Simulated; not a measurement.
# Run report: ThS$_{2}$, single-point calculation

The run: single-point calculation of ThS$_{2}$ (3 atoms in the cell). Method and program: DFT, PBEsol, plane waves, PAW, no spin polarisation.

The structure was built on a prototype by a generator; it need not be a known phase. Figures and captions count atoms from 1; the log counts them from 0 in places.

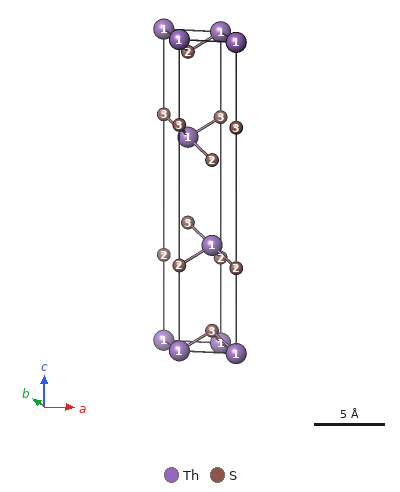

**Figure 1.** The input geometry (ball-and-stick view of the cell 3 times as large as that of the calculation, set on its symmetry axes, seen slightly off an axis; atoms are numbered from 1 in the order of the input).

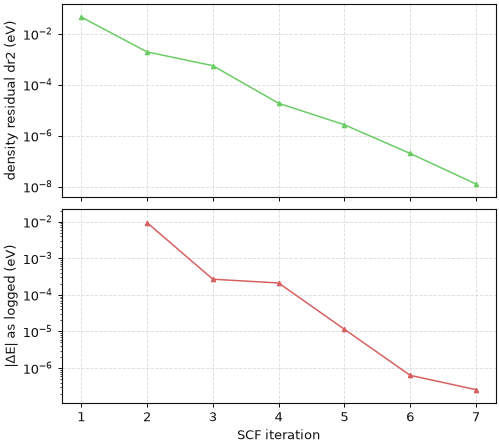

**Figure 2.** Convergence of the self-consistent field: density residual dr2 and size of the energy change against the SCF iteration. The residual falls at every step.

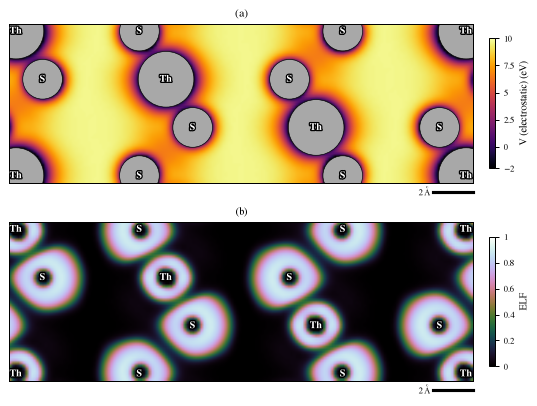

**Figure 3.** (a) electrostatic potential (local pseudopotential plus Hartree) felt by an electron; (b) electron localisation function on the (110) plane of the conventional cell. Grey discs, where drawn, cover atomic cores. The plane passes through Th and S nuclei. Th–S (2.77 Å): the ELF peaks at about 0.85 in the valence shell of S, 0.8 Å from its nucleus, and drops to about 0.30 between the two atoms. The strong features right at Th lie inside the PAW spheres (semicore, d or f shells) and say nothing about bonding. Outside the cores the potential energy rises away from the atoms and is highest about 2.2 Å from the nearest atoms; outside the discs it spans about 11 eV, and its zero is arbitrary. The fields are those of the smooth PAW valence density.

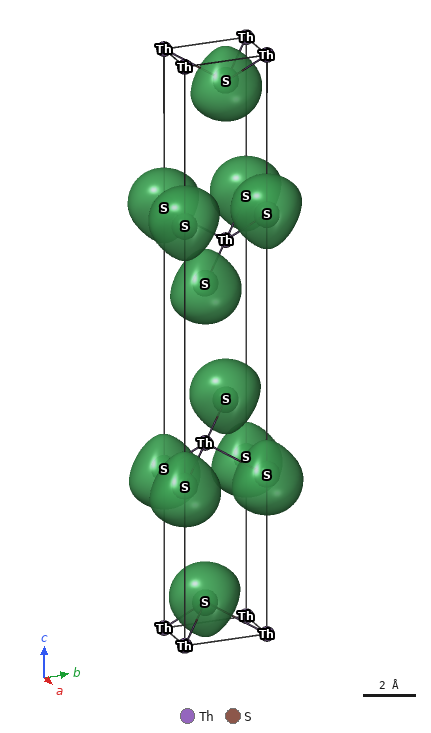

**Figure 4.** Isosurface of the ELF at 0.65 (green), seen slightly off an axis. Core shells and regions of very low density are left out. Sticks mark near contacts. The outline is the cell set on symmetry axes. Values along some short contacts: Th–S (2.77 Å): the ELF peaks at about 0.85 in the valence shell of S, 0.8 Å from its nucleus, and drops to about 0.30 between the two atoms.

The input and output of the run follow.

**Input**
```yaml
crystal:
  lattice:
    - [2.098600190789, 1.21162738504, 7.548094629605]
    - [-2.098600190789, 1.21162738504, 7.548094629605]
    - [0.0, -2.42325477018, 7.548094629589]
  atoms:
    - { symbol: Th, position: [0.0, 0.0, 0.0] }
    - { symbol: S, position: [0.2741995503, 0.2741995503, 0.2741995503] }
    - { symbol: S, position: [0.7258004497, 0.7258004497, 0.7258004497] }
basis:
  ecutwfc: 420
  ecutrho_ratio: 4
kpoints:
  mp_grid: { grid: [6, 6, 6] }
hamiltonian:
  xc: pbesol
scf:
  occupations: { method: gaussian, width: 0.05 }
output:
  forces: true
  stress: true
  write_density: true
  write_potential: true
  elf: true
  volumetric_format: npy
accuracy: medium
```

Command:
```bash
dft run input.yaml --threads 4 --pin off --max-ram 4096MiB --backend cpu --events-out ev --progress --plain --runs-dir out
```

**Output**
```
basis.fft_grid_basis auto: the FFT boxes are laid along the combinations [[1, -1, 0], [0, 1, 0], [0, -1, 1]] of the cell's own vectors, 4.197, 7.928 and 4.197 Å long. The dense box has 30×54×30 points. Along the cell's own vectors, as sized, it would have 54×54×54, 3.24 times as many. Of the 12 symmetry operations that the crystal satisfies within crystal.symmetry.tolerance (time reversal apart; of a slab, those that keep its plane) the dense box along the cell's own vectors carries 12, and the one as laid loses 8 of those. basis.fft_grid_basis: typed keeps the cell's own vectors: state it where this run's energies or levels are differenced outside the engine with another run's, or held beside a run that keeps those vectors. Those combinations have planes normal to reciprocal vector 3, as the cell's own vectors have. Each planar average written beside output.write_density, output.write_potential has a row for each plane of the box: 30. The volumetric files lie along those combinations, not along the cell's own vectors: a cube or XSF file states them, and fields.json those of NumPy files.
Engine: dft, aarch64-unknown-linux-gnu
Pseudopotentials: kind: paw
Pseudopotential: Th, paw, valence charge 12, recommended cutoff 420 eV (normal), Th.paw
Pseudopotential: S, paw, valence charge 6, recommended cutoff 420 eV (normal), S.paw
Functional definition: PBEsol
  exchange = pbesol_x
  correlation = pbesol_c
Crystal: 3 atoms, lattice volume = 115.156 Å³
Basis set: ecut = 420 eV, 2215 PW (Γ), FFT grids on a1−a2, a2, −a2+a3, exchange–correlation on 60×108×60 points (8 copies of the dense FFT grid, shifted against one another)
Bands: 16, of which v1, the nominal top of the filled ones, is band 12 counted from 1 (11 counted from 0)
Symmetry: 12 space group operations
Space group: R-3m (ITA 166), of the structure as read, at distance tolerance 4.9e-5 Å
k-points: 32 of 216
Non-local potential: Th, projectors of the file, l = 0: 3, l = 1: 2, l = 2: 2, l = 3: 3
Non-local potential: S, projectors of the file, l = 0: 2, l = 1: 2, l = 2: 2
PAW form: soft (Blöchl's): semilocal exchange-correlation on the pseudo side does not see the compensation charge
PAW frozen core: Th, regenerated for the run's functional, and the local potential with it (the file was generated under x = pbe(κ = 0.804, μ = 0.2195149727645171), c = pbe(β = 0.06672455060314922))
PAW frozen core: S, regenerated for the run's functional, and the local potential with it (the file was generated under x = pbe(κ = 0.804, μ = 0.2195149727645171), c = pbe(β = 0.06672455060314922))
PAW one-centre angular grid: Th, 590 points (default); XC on 64 Gauss nodes
PAW one-centre angular grid: S, 110 points (default); XC on 64 Gauss nodes
Initial density: superposition of atomic densities (neutral atoms: chi_scale 0, normalization atom), corrected by the library's trained network
Initial wavefunctions: pseudopotential atomic-orbital guess
Functional: x = pbesol(κ = 0.804, μ = 0.12345679012345678), c = pbesol(β = 0.046)
SCF iter   1: F=—  HF=-14831.456586 eV  |F-HF|=—  |Δ(HF+E_count)|=         —  Δρ=4.44e-3  dr2=4.62e-2  ethr=1.77e-3  ⟨swp⟩=5.3  Hψ=2654  notcnv=0
preconditioner: auto → Resta (q_TF=auto, 2.101 Å⁻¹)  ε∞=3.4  [insulator: Δε(μ)=2.960 eV  Ē_g=10.402 eV  σ=0.050 eV  W_gap=1.00  n_scr=22 (ndim 8)  ℏωp=16.2 eV  f_vac=0.259  D(μ)=0.00/eV (n_scr^D=0)  ε∞_Penn≈3.4]
SCF iter   2: F=—  HF=-14831.447109 eV  |F-HF|=—  |Δ(HF+E_count)|=   9.48e-3  Δρ=1.47e-3  dr2=1.97e-3  ethr=1.92e-4  ⟨swp⟩=2.2  Hψ=1099  notcnv=0
SCF iter   3: F=—  HF=-14831.447378 eV  |F-HF|=—  |Δ(HF+E_count)|=   2.69e-4  Δρ=7.97e-4  dr2=5.66e-4  ethr=8.19e-6  ⟨swp⟩=2.3  Hψ=919  notcnv=0
SCF iter   4: F=—  HF=-14831.447590 eV  |F-HF|=—  |Δ(HF+E_count)|=   2.12e-4  Δρ=1.08e-4  dr2=1.89e-5  ethr=2.36e-6  ⟨swp⟩=2.8  Hψ=904  notcnv=0
SCF iter   5: F=—  HF=-14831.447578 eV  |F-HF|=—  |Δ(HF+E_count)|=   1.15e-5  Δρ=3.73e-5  dr2=2.71e-6  ethr=7.86e-8  ⟨swp⟩=2.0  Hψ=876  notcnv=0
SCF iter   6: F=—  HF=-14831.447579 eV  |F-HF|=—  |Δ(HF+E_count)|=   6.32e-7  Δρ=1.01e-5  dr2=2.02e-7  ethr=1.13e-8  ⟨swp⟩=2.9  Hψ=873  notcnv=0
SCF iter   7: F=-14831.447579 eV  HF=-14831.447579 eV  |F-HF|=1.17e-8  |Δ(HF+E_count)|=   2.57e-7  Δρ=2.32e-6  dr2=1.27e-8  ethr=4.17e-10  ⟨swp⟩=12.4  Hψ=4416  notcnv=0
SCF 1 converged in 7 iterations: F = -14831.447579 eV  dr2 = 1.27e-8
  greatest PAW one-centre occupation: 0.979 electrons in one spin orbital (limit 2), on the Th atom at site 0 (counted from 0), in its partial waves of l = 0
WARN: The input density's exchange-correlation potential varies sharply where the density is thin. Do not read a vacuum level from v_tot or v_xc, or from such a field of the output density. On a cell that repeats whose density bears no net charge and no dipole along the vacuum's axis use v_es (v_loc + v_h of the components); under efield.dipole_correction with no amplitude use v_es + v_field, which holds any external_charges[].barrier, or the levels of the report's work_function block, which leave it out; under a non-zero efield.amplitude the vacuum is tilted and has no level; on a cell that repeats and bears such a dipole with no correction it is tilted too, and efield.dipole_correction with no amplitude gives each side of its ramp a level where efield: is served; in a cell that repeats whose density bears a net charge (total_charge, or a fill off its count) it is curved and has none; of a slab under crystal.periodic whose density bears no net charge use v_es, which has a level on each side, short of where the two are joined; of another it falls or rises all the way out and has none; of a slab beside external_charges read slab_vacuum_level instead, which it has where they leave it neutral. The grid or the basis barely resolves most such structure, and the values can differ between equally converged runs; as a rule a tighter scf.convergence.dr2_threshold does not remove it. Where the density itself ripples (under the LDA too) a higher basis.ecutwfc lessens it. The files hold the spikes' plane waves up to the density's cutoff. Files: v_tot and the like, and their columns of v_z.tsv (output.write_potential); v_xc and the like, and their columns of v_comp_z.tsv (output.write_potential_components); where files of the output density stand in their place, no point of their own thin density is over the threshold below, and this is of outcome.potential() and, of a run that writes arrays (npy), the arrays of these names. Measured: with its Gaussian average of σ = 0.25 Å subtracted twice, the exchange-correlation potential is over 0.1 eV at 99 of the grid points where the equally averaged density (valence and model cores) is under 1e-3 e/Å³, and 2.64 eV at the most among them, at an averaged density of 8.0e-4 e/Å³. See output.write_potential in the manual, Limitations
SCF converged after 7 iterations
Free energy (F): -14831.447579 eV
Harris-Foulkes:  -14831.447579 eV  (|F-HF|=1.17e-8)
Internal energy: -14831.447579 eV  (E = F + TS)
E sigma→0 (E₀):  -14831.447579 eV
Fermi energy:    4.386172 eV
--- Per-component energies (eV) ---
  E_band       = -157.656245
  E_kinetic    = 440.699873
  E_local      = -1633.417023  (includes V_loc(G=0)·N_el)
  E_nonlocal   = 218.118088
  E_hartree    = 614.020146
  E_xc         = -578.710337
  E_vxc        = -352.909505  (∫ρ·V_xc dr)
  E_paw        = -13042.759821  (= ΣΔE_a)
  E_vpaw       = -58.184635  (= ΣTr[D̂ρ^β])
  E_aug_tail   = 0.000002  (compensation charges beyond the density's cutoff)
  E_ewald      = -849.659735
  E_core_change = 0.261227  (= ΣΔE_core)
  E_smearing   = -0.000000  (= −TS)
  E_closure    = 0.000000  (closes the sum)
  Σ components = -14831.447579   (vs F -14831.447579, Δ=0.00e0)
--- Forces (eV/Å), atoms counted from 1 ---
  atom   1  Th     0.00000000     0.00000000    -0.00000000
  atom   2  S      0.00000000     0.00000000    -0.00348836
  atom   3  S      0.00000000    -0.00000000     0.00348836
  max |Σ_I F_I| component: 4.34e-19 eV/Å
--- Stress (GPa, compression-positive) ---
        0.022367       0.000000       0.000000
        0.000000       0.022367       0.000000
        0.000000       0.000000      -0.054812
  P = ⅓ Tr σ = -0.0034 GPa (-0.034 kbar)
--- Band table (eV; the first three rows and the last of 32) ---
  k-point 0: bands = ["-34.9009", "-13.3010", "-12.7328", "-12.7328", "-8.2371", "-6.7680", "0.5541", "0.5771", "0.5771", "2.3412", "2.5616", "2.5616", "6.3923", "6.3923", "6.4627", "6.9644"]
  k-point 1: bands = ["-34.8945", "-13.2340", "-13.0191", "-12.7746", "-7.8310", "-7.0028", "0.6493", "0.7853", "0.8324", "2.0210", "2.4652", "2.6165", "5.9787", "6.4226", "6.7976", "6.9668"]
  k-point 2: bands = ["-34.8817", "-13.5092", "-13.0661", "-12.8563", "-7.6754", "-6.8620", "0.3912", "1.1243", "1.3520", "1.9656", "2.4303", "2.7581", "5.9888", "6.4375", "6.5583", "6.9976"]
  k-point 31: bands = ["-34.9009", "-13.3014", "-12.7328", "-12.7328", "-8.2308", "-6.7770", "0.5788", "0.5788", "0.6629", "2.1630", "2.5583", "2.5583", "6.3963", "6.3963", "6.4125", "6.9630"]
```

**File v_z.tsv**
```
# z_ang	v_es[eV]	v_tot[eV]
# format = dft-planar-average/11
# xc	pbesol
# density_cutoff_ev	1680
# datasets	Th=:simpson_from_first_knot:soft:shift=-831490	S=:simpson_from_first_knot:soft:shift=-322627
# lattice	2.098600191	1.211627385	7.548094630
# lattice	-2.098600191	1.211627385	7.548094630
# lattice	0.000000000	-2.423254770	7.548094630
# sites	3
# site	90	0.000000000	0.000000000	0.000000000
# site	16	0.000000000	-0.000000000	6.209052459
# site	16	0.000000000	-0.000000000	16.435231430
0.000000	-9.153776e-1	-9.731497e0
0.264251	-8.714300e-1	-9.642560e0
0.528503	-7.553270e-1	-9.397306e0
0.792754	-5.437497e-1	-8.986854e0
1.057005	-1.501752e-1	-8.355537e0
1.321257	4.890740e-1	-7.483479e0
1.585508	1.328290e0	-6.438561e0
1.849759	2.227426e0	-5.350843e0
2.114011	3.052841e0	-4.334849e0
2.378262	3.761181e0	-3.427851e0
2.642513	4.388718e0	-2.608982e0
2.906765	4.990457e0	-1.848626e0
3.171016	5.610258e0	-1.121276e0
3.435267	6.227630e0	-4.466070e-1
3.699519	6.723492e0	7.492910e-2
3.963770	6.919733e0	2.790718e-1
4.228022	6.723492e0	7.492910e-2
4.492273	6.227630e0	-4.466070e-1
4.756524	5.610258e0	-1.121276e0
5.020776	4.990457e0	-1.848626e0
5.285027	4.388718e0	-2.608982e0
5.549278	3.761181e0	-3.427851e0
5.813530	3.052841e0	-4.334849e0
6.077781	2.227426e0	-5.350843e0
6.342032	1.328290e0	-6.438561e0
6.606284	4.890740e-1	-7.483479e0
6.870535	-1.501752e-1	-8.355537e0
7.134786	-5.437497e-1	-8.986854e0
7.399038	-7.553270e-1	-9.397306e0
7.663289	-8.714300e-1	-9.642560e0
```

**Summary**

| quantity | value |
| --- | --- |
| outcome | converged |
| space group (tolerance 0.01 Å) | R-3m (166) |
| electrons treated | 24 |
| free energy | −14831.4476 eV |
| Fermi energy | 4.386 eV |
| gap on the k-point mesh | 3.04 eV |
| pressure | 0.00 GPa |
| largest force (length of the vector) | 0.003 eV/Å |
| hardware | 4 threads of Arm Neoverse N1, 16 GiB of memory available, shared host |
| wall time | 2.8 s (CPU time 9.8 s) |
| peak memory | 0.43 GiB |

Settings noted for this run: accuracy = "medium". Warnings of the run: the exchange-correlation potential is rough where the density is thin. Spin–orbit coupling is left out, which matters for Th.
